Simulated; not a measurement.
**How much does H in Mo(100), 2x2 scatter?**

How strong a scatterer is H in Mo(100), 2x2, and does relaxation matter?

Method: plane-wave DFT, PBE, PAW files; ballistic transport by layer matching (Landauer), zero bias; PAW set soft_1, in the first sound run; inputs show where later runs differ.

## (1) Set-up

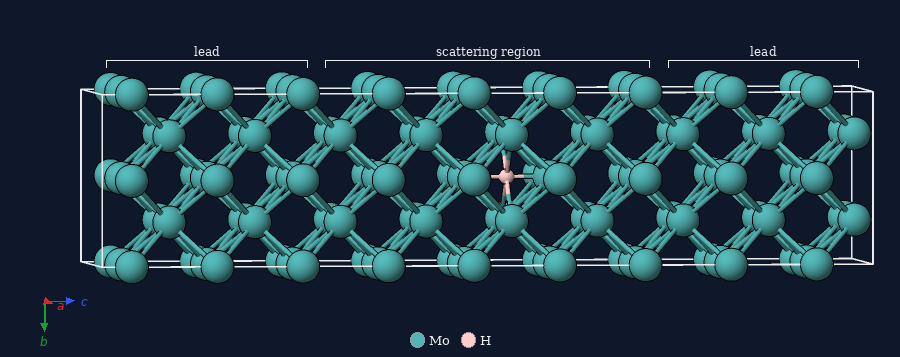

The cell as given, from the side, with the c axis across the page (molybdenum teal, hydrogen pink). Some periodic images of atoms are drawn too.

The cell holds 73 atoms: 72 Mo and 1 H. Cell: a = 6.294 Å, b = 6.294 Å, c = 28.323 Å, α = 90.0°, β = 90.0°, γ = 90.0°. It derives from Mo. Regions: lead, 40 atoms (40 Mo); scattering region, 33 atoms (32 Mo and 1 H). The structure is stacked along c, and the current runs across the ab planes.

## (2) Transmission at ideal sites

The defect sits in one plane of the supercell, all atoms on ideal sites; the layers about the cell's end are the lead. The mesh across the current, 8×8, is finer than the density's, because channels open and close sharply across the zone. Energies from -0.1 to 0.1 eV in steps of 0.05 eV are too few for the program's thermal sum, so it prints no conductance; for a metal the transmission near the Fermi level serves, at a fraction of the cost.

Input file input.yaml:

```yaml
crystal:
  lattice:
    - [6.294, 0.0, 0.0]
    - [0.0, 6.294, 0.0]
    - [0.0, 0.0, 28.323]
  atoms:
    - { symbol: Mo, position: [0.0, 0.0, 0.0277777778] }
    - { symbol: Mo, position: [0.0, 0.5, 0.0277777778] }
    - { symbol: Mo, position: [0.5, 0.0, 0.0277777778] }
    - { symbol: Mo, position: [0.5, 0.5, 0.0277777778] }
    - { symbol: Mo, position: [0.25, 0.25, 0.0833333333] }
    - { symbol: Mo, position: [0.25, 0.75, 0.0833333333] }
    - { symbol: Mo, position: [0.75, 0.25, 0.0833333333] }
    - { symbol: Mo, position: [0.75, 0.75, 0.0833333333] }
    - { symbol: Mo, position: [0.0, 0.0, 0.1388888889] }
    - { symbol: Mo, position: [0.0, 0.5, 0.1388888889] }
    - { symbol: Mo, position: [0.5, 0.0, 0.1388888889] }
    - { symbol: Mo, position: [0.5, 0.5, 0.1388888889] }
    - { symbol: Mo, position: [0.25, 0.25, 0.1944444444] }
    - { symbol: Mo, position: [0.25, 0.75, 0.1944444444] }
    - { symbol: Mo, position: [0.75, 0.25, 0.1944444444] }
    - { symbol: Mo, position: [0.75, 0.75, 0.1944444444] }
    - { symbol: Mo, position: [0.0, 0.0, 0.25] }
    - { symbol: Mo, position: [0.0, 0.5, 0.25] }
    - { symbol: Mo, position: [0.5, 0.0, 0.25] }
    - { symbol: Mo, position: [0.5, 0.5, 0.25] }
    - { symbol: Mo, position: [0.25, 0.25, 0.3055555556] }
    - { symbol: Mo, position: [0.25, 0.75, 0.3055555556] }
    - { symbol: Mo, position: [0.75, 0.25, 0.3055555556] }
    - { symbol: Mo, position: [0.75, 0.75, 0.3055555556] }
    - { symbol: Mo, position: [0.0, 0.0, 0.3611111111] }
    - { symbol: Mo, position: [0.0, 0.5, 0.3611111111] }
    - { symbol: Mo, position: [0.5, 0.0, 0.3611111111] }
    - { symbol: Mo, position: [0.5, 0.5, 0.3611111111] }
    - { symbol: Mo, position: [0.25, 0.25, 0.4166666667] }
    - { symbol: Mo, position: [0.25, 0.75, 0.4166666667] }
    - { symbol: Mo, position: [0.75, 0.25, 0.4166666667] }
    - { symbol: Mo, position: [0.75, 0.75, 0.4166666667] }
    - { symbol: Mo, position: [0.0, 0.0, 0.4722222222] }
    - { symbol: Mo, position: [0.0, 0.5, 0.4722222222] }
    - { symbol: Mo, position: [0.5, 0.0, 0.4722222222] }
    - { symbol: Mo, position: [0.5, 0.5, 0.4722222222] }
    - { symbol: Mo, position: [0.25, 0.25, 0.5277777778] }
    - { symbol: Mo, position: [0.25, 0.75, 0.5277777778] }
    - { symbol: Mo, position: [0.75, 0.25, 0.5277777778] }
    - { symbol: Mo, position: [0.75, 0.75, 0.5277777778] }
    - { symbol: Mo, position: [0.0, 0.0, 0.5833333333] }
    - { symbol: Mo, position: [0.0, 0.5, 0.5833333333] }
    - { symbol: Mo, position: [0.5, 0.0, 0.5833333333] }
    - { symbol: Mo, position: [0.5, 0.5, 0.5833333333] }
    - { symbol: Mo, position: [0.25, 0.25, 0.6388888889] }
    - { symbol: Mo, position: [0.25, 0.75, 0.6388888889] }
    - { symbol: Mo, position: [0.75, 0.25, 0.6388888889] }
    - { symbol: Mo, position: [0.75, 0.75, 0.6388888889] }
    - { symbol: Mo, position: [0.0, 0.0, 0.6944444444] }
    - { symbol: Mo, position: [0.0, 0.5, 0.6944444444] }
    - { symbol: Mo, position: [0.5, 0.0, 0.6944444444] }
    - { symbol: Mo, position: [0.5, 0.5, 0.6944444444] }
    - { symbol: H, position: [0.5, 0.5, 0.5277777778] }
    - { symbol: Mo, position: [0.25, 0.25, 0.75] }
    - { symbol: Mo, position: [0.25, 0.75, 0.75] }
    - { symbol: Mo, position: [0.75, 0.25, 0.75] }
    - { symbol: Mo, position: [0.75, 0.75, 0.75] }
    - { symbol: Mo, position: [0.0, 0.0, 0.8055555556] }
    - { symbol: Mo, position: [0.0, 0.5, 0.8055555556] }
    - { symbol: Mo, position: [0.5, 0.0, 0.8055555556] }
    - { symbol: Mo, position: [0.5, 0.5, 0.8055555556] }
    - { symbol: Mo, position: [0.25, 0.25, 0.8611111111] }
    - { symbol: Mo, position: [0.25, 0.75, 0.8611111111] }
    - { symbol: Mo, position: [0.75, 0.25, 0.8611111111] }
    - { symbol: Mo, position: [0.75, 0.75, 0.8611111111] }
    - { symbol: Mo, position: [0.0, 0.0, 0.9166666667] }
    - { symbol: Mo, position: [0.0, 0.5, 0.9166666667] }
    - { symbol: Mo, position: [0.5, 0.0, 0.9166666667] }
    - { symbol: Mo, position: [0.5, 0.5, 0.9166666667] }
    - { symbol: Mo, position: [0.25, 0.25, 0.9722222222] }
    - { symbol: Mo, position: [0.25, 0.75, 0.9722222222] }
    - { symbol: Mo, position: [0.75, 0.25, 0.9722222222] }
    - { symbol: Mo, position: [0.75, 0.75, 0.9722222222] }
kpoints:
  mp_grid: { grid: [4, 4, 1] }
hamiltonian:
  xc: pbe
  pseudopotentials: { kind: paw, paw: { folder: soft_1 } }
scf:
  occupations: { method: fermi_dirac, width: 0.1 }
output:
  transmission: { leads: [[0, 4]], kmesh: [8, 8], e_range: [-0.1, 0.1], de: 0.05 }
  write_potential: true
  write_density: true
  volumetric_format: npy
  elf: true
```

Launch:

```bash
$ dft run input.yaml --threads 4 --pin off --max-ram 15360MiB --backend cpu --events-out ev --progress --plain --runs-dir out
```

Numbers of over 12 decimals in the logs are rounded to 6 here.

Output:

```text
Engine: dft, x86_64-unknown-linux-gnu
Pseudopotentials: kind: paw
Pseudopotential: Mo, paw, valence charge 14, recommended cutoff 420 eV (normal), soft_1/Mo.paw
Pseudopotential: H, paw, valence charge 1, recommended cutoff 420 eV (normal), soft_1/H.paw
Functional definition: PBE
  parameter kappa = 0.804
  parameter beta = 0.066725
  exchange = pbe_x(kappa = kappa, mu = beta*pi^2/3)
  correlation = pbe_c(beta = beta)
Crystal: 73 atoms, lattice volume = 1122.000 Å³
Basis set: ecut = 420 eV, 21955 PW (Γ)
Bands: 606, of which v1, the nominal top of the filled ones, is band 505 counted from 1 (504 counted from 0)
Symmetry: 16 space group operations
Space group: P4/mmm (ITA 123), of the structure as read, at distance tolerance 1.0e-4 Å
k-points: 6 of 16
Non-local potential: Mo, projectors of the file, l = 0: 3, l = 1: 2, l = 2: 2, l = 3: 1
Non-local potential: H, projectors of the file, l = 0: 2, l = 1: 1
PAW form: soft (Blöchl's): semilocal exchange-correlation on the pseudo side does not see the compensation charge
PAW one-centre angular grid: Mo, 590 points (default); XC on 64 Gauss nodes
PAW one-centre angular grid: H, 110 points (default); XC on 64 Gauss nodes
Initial density: superposition of atomic densities (chi_scale 0.1, normalization cell, long waves kept (reshape's long-wave potential 0.02 eV rms))
Initial wavefunctions: pseudopotential atomic-orbital guess
Functional: x = pbe(κ = 0.804, μ = 0.219515), c = pbe(β = 0.066725)
SCF iter   1: F=—  HF=-356895.668489 eV  |F-HF|=—  |Δ(HF+E_count)|=         —  Δρ=1.07e-1  dr2=1.28e2  ethr=3.10e-3  ⟨swp⟩=4.7  Hψ=11201  notcnv=0
preconditioner: auto → Kerker (q_TF=auto, 2.680 Å⁻¹)  [metal: Δε(μ)=0.048 eV  Ē_g=4.697 eV  σ=0.100 eV  W_gap=0.12  n_scr=372 (ndim 8)  ℏωp=23.1 eV  f_vac=0.000  D(μ)=44.50/eV (n_scr^D=372)]
SCF iter   2: F=—  HF=-356862.458825 eV  |F-HF|=—  |Δ(HF+E_count)|=    3.32e1  Δρ=5.95e-2  dr2=3.75e1  ethr=3.10e-3  ⟨swp⟩=2.2  Hψ=7684  notcnv=0
SCF iter   3: F=—  HF=-356850.681809 eV  |F-HF|=—  |Δ(HF+E_count)|=    1.18e1  Δρ=7.99e-3  dr2=2.81e-1  ethr=3.10e-3  ⟨swp⟩=2.7  Hψ=7507  notcnv=0
SCF iter   4: F=—  HF=-356850.759028 eV  |F-HF|=—  |Δ(HF+E_count)|=   7.72e-2  Δρ=9.93e-4  dr2=9.75e-3  ethr=2.78e-5  ⟨swp⟩=2.2  Hψ=5882  notcnv=0
SCF iter   5: F=—  HF=-356850.760117 eV  |F-HF|=—  |Δ(HF+E_count)|=   1.09e-3  Δρ=1.96e-4  dr2=1.69e-4  ethr=9.67e-7  ⟨swp⟩=2.7  Hψ=6426  notcnv=0
SCF iter   6: F=—  HF=-356850.760177 eV  |F-HF|=—  |Δ(HF+E_count)|=   5.90e-5  Δρ=2.79e-5  dr2=1.10e-5  ethr=1.68e-8  ⟨swp⟩=2.0  Hψ=6204  notcnv=0
SCF iter   7: F=—  HF=-356850.760729 eV  |F-HF|=—  |Δ(HF+E_count)|=   5.53e-4  Δρ=4.98e-6  dr2=9.42e-7  ethr=1.09e-9  ⟨swp⟩=2.0  Hψ=4129  notcnv=0
SCF iter   8: F=-356850.760729 eV  HF=-356850.760729 eV  |F-HF|=6.42e-8  |Δ(HF+E_count)|=  9.31e-10  Δρ=9.36e-7  dr2=6.86e-8  ethr=9.91e-12  ⟨swp⟩=6.0  Hψ=8346  notcnv=0
SCF 1 converged in 8 iterations: F = -356850.760729 eV  dr2 = 6.86e-8
  greatest PAW one-centre occupation: 0.999 electrons in one spin orbital (limit 2), on the Mo atom at site 40 (counted from 0), in its partial waves of l = 0
transmission: 86 of 840 steps passed
transmission: 168 of 840 steps passed
[...]
transmission: 840 of 840 steps passed
SCF converged after 8 iterations
Free energy (F): -356850.760729 eV
Harris-Foulkes:  -356850.760729 eV  (|F-HF|=6.42e-8)
Internal energy: -356849.118633 eV  (E = F + TS)
E sigma→0 (E₀):  -356849.939681 eV
Entropy (-TS):   -1.642096 eV (-22.494 meV/atom)
Fermi energy:    21.135901 eV
--- Per-component energies (eV) ---
  E_band       = -3877.315661
  E_kinetic    = 30447.282988
  E_local      = -55276.165299  (includes V_loc(G=0)·N_el)
  E_nonlocal   = 10661.227266
  E_hartree    = 18826.172331
  E_xc         = -12717.267969
  E_vxc        = -15857.425208  (∫ρ·V_xc dr)
  E_paw        = -231251.712645  (= ΣΔE_a)
  E_vpaw       = -11504.589686  (= ΣTr[D̂ρ^β])
  E_aug_tail   = 0.002259  (compensation charges beyond the density's cutoff)
  E_ewald      = -117538.657565
  E_smearing   = -1.642096  (= −TS)
  E_closure    = -0.000000  (closes the sum)
  Σ components = -356850.760729   (vs F -356850.760729, Δ=0.00e0)
--- Band table (eV; the first three rows and the last of 6) ---
  k-point 0: bands = [... 501 lower, 20.9643, 20.9643, 20.9762, 20.9821, 20.9821, 20.9830, 20.9849, 21.5310, ... 97 higher]
  k-point 1: bands = [... 501 lower, 21.0742, 21.1122, 21.1478, 21.1535, 21.1651, 21.1774, 21.1787, 21.1789, ... 97 higher]
  k-point 2: bands = [... 501 lower, 21.0406, 21.0431, 21.0444, 21.1137, 21.2485, 21.3235, 21.3304, 21.3311, ... 97 higher]
  k-point 5: bands = [... 501 lower, 20.3864, 20.3906, 20.3964, 21.4686, 21.4686, 21.4711, 21.4861, 21.8070, ... 97 higher]
--- Transmission ---
  basis      : 349 plane waves across, 56 finite elements along
  points     : 15, standing for a mesh of 8 x 8
  energies   : 5 from -0.100000 to 0.100000 eV about the Fermi level, 0.050000 eV apart; the leads are filled to 0.000000 eV, and channels, transmission and decay are at 0.000000 eV
  crystal 0  : Mo4, at the sites [0, 4], period 1.5735 Å, over 26.75 Å; its Hamiltonian steps by up to 1.7 meV
    offset         : up to 0.0000 Å between an atom of the period and one for which it stands
    channels       : 6.593750e0 a spin
    conductance    : none, the energies end too early or step too widely for 300 K: set another output.transmission.e_range or a lower de, or, where they end at an eighth of basis.ecutwfc, a higher one
    slowest decay  : 0.0396 /Å at (0.5000, 0.3750)
  junction   : crystal 0 to crystal 0, 0.88 to 27.63 Å
    transmission   : 6.356583e0 a spin
    conductance    : none, the energies end too early or step too widely for 300 K: set another output.transmission.e_range or a lower de, or, where they end at an eighth of basis.ecutwfc, a higher one
```

It took 3.7 min on 4 threads of Intel Xeon Platinum 8559C (Emerald Rapids), shared host; peak memory 11 GiB.

The column dr2 measures how far the density is from self-consistency, as an energy; F and HF (Harris–Foulkes) agree once it is small.

This run has no spin polarisation although its electron count is odd.

This step gave:

```
free energy                                    : -356850.7607 eV
energy at zero smearing                        : -356849.9397 eV
Fermi energy                                   : 21.14 eV
cell area                                      : 39.61 Å²
transmission per spin nearest the Fermi level  : 6.357
open channels per spin nearest the Fermi level : 6.594
step of the lead's potential                   : 1.7 meV
```

Per spin. Table of transmission, zone mean by energy, zero at the Fermi level:

```
energy (eV)  transmission, zone mean
    -0.1000                     6.39
    -0.0500                     6.42
     0.0000                     6.36
     0.0500                     6.22
     0.1000                     6.54
```

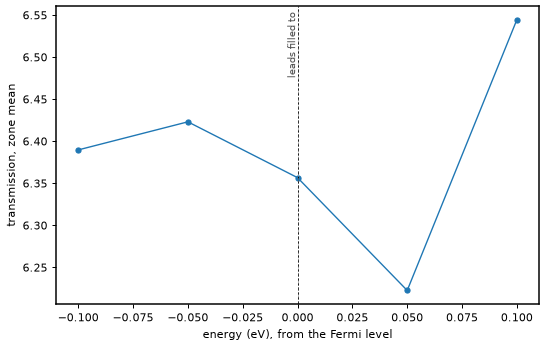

Transmission, zone mean, plotted against energy.

Per spin. The open channels, zone mean, lead by energy, zero at the Fermi level:

```
energy (eV)  open channels, zone mean, lead
    -0.1000                            6.78
    -0.0500                            6.66
     0.0000                            6.59
     0.0500                            6.53
     0.1000                            6.84
```

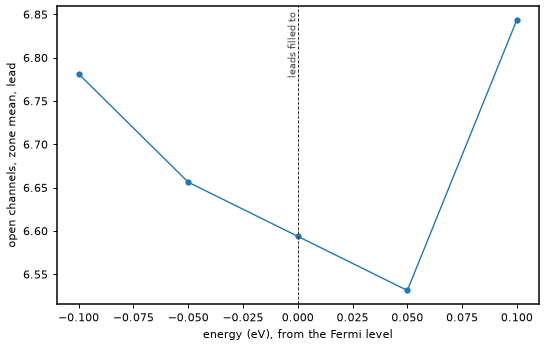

Open channels, zone mean, lead, plotted against energy.

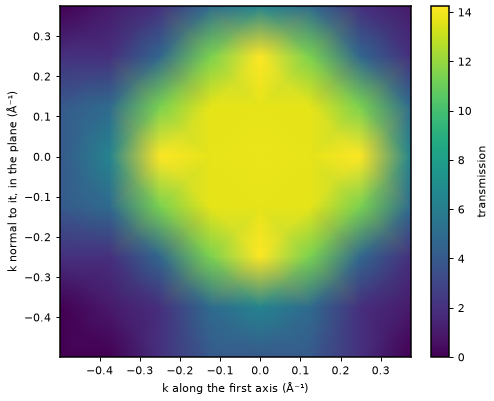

Transmission over k1 and k2. At 0.0000 eV from the Fermi level.

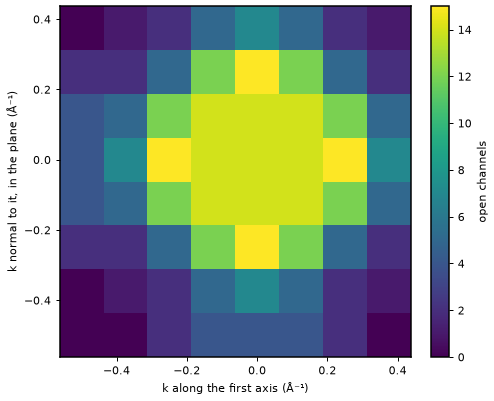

Open channels over k1 and k2. At 0.0000 eV from the Fermi level.

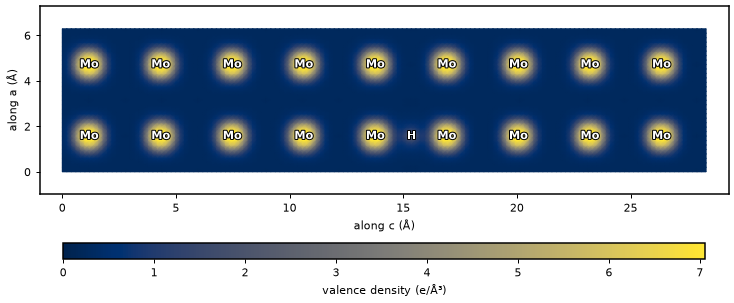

Valence density in the ca plane at fractional y = 0.500, with atoms of Mo and H within 0.2 Å of it. It is the smooth field of the valence electrons, not physical close to the nuclei. The map starts off the cell's origin, so that atoms lie inside it.

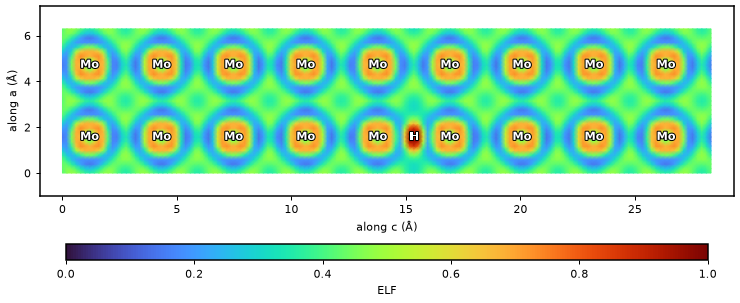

ELF in the ca plane at fractional y = 0.500, with atoms of Mo and H within 0.2 Å of it. It is the smooth field of the valence electrons, not physical close to the nuclei. The map starts off the cell's origin, so that atoms lie inside it.

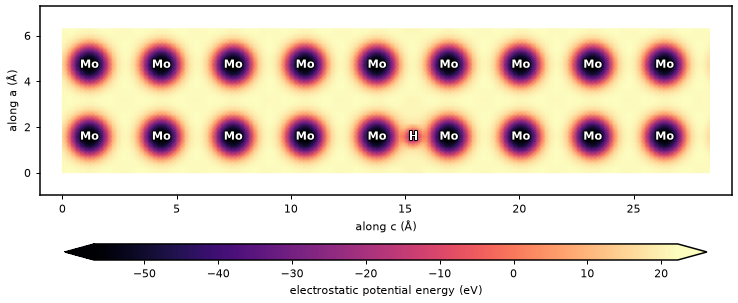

Electrostatic potential energy in the ca plane at fractional y = 0.500, with atoms of Mo and H within 0.2 Å of it. With pseudopotentials it is smooth inside the atoms' cores, unlike the true potential. The map starts off the cell's origin, so that atoms lie inside it.

Over the solved energies the transmission per spin lies between 6.22 and 6.54, out of 6.68 channels of the lead on average (up to 6.84).

## (3) Resistance at ideal sites

This step: plane-wave DFT, PBE, PAW files; ballistic transport by layer matching (Landauer), zero bias; area resistance of the defect plane and resistivity an atomic per cent; PAW set soft_1.

This step gave:

* area resistance: 0.03180 fΩ m²
* T over the leads' mean channel count: 0.9606
* resistivity per at.% scaled from this dense plane, with the factor 3/4 for isotropic scattering: 0.6062 µΩ cm

Averaged over the energies near the Fermi level, 96.1 % of the channels pass, which makes 0.0318 fΩ m².

By hand, with T and the leads' channels N averaged over the energies near the Fermi level: RA = A (h/2e²)(1/T − 1/N) = 39.61×10⁻²⁰ m² × 12 906 Ω × (1/6.334 − 1/6.594) = 0.0318 fΩ m². Per atomic per cent: RA × A / V_atom × 0.01 × 3/4 = 0.606 µΩ cm, with the host's V_atom = 15.58 Å³.

(Continued in part 2 of 3.)

[Logs are printed without paths, hosts, clocks, repeated set-up lines and the standing remarks that a program may print on its own settings, such as how far it seeks lower states.]

[Hosts, paths, dates, database ids (printed as entryN), source tags and the programs' standing remarks are cut or masked in the printed files.]
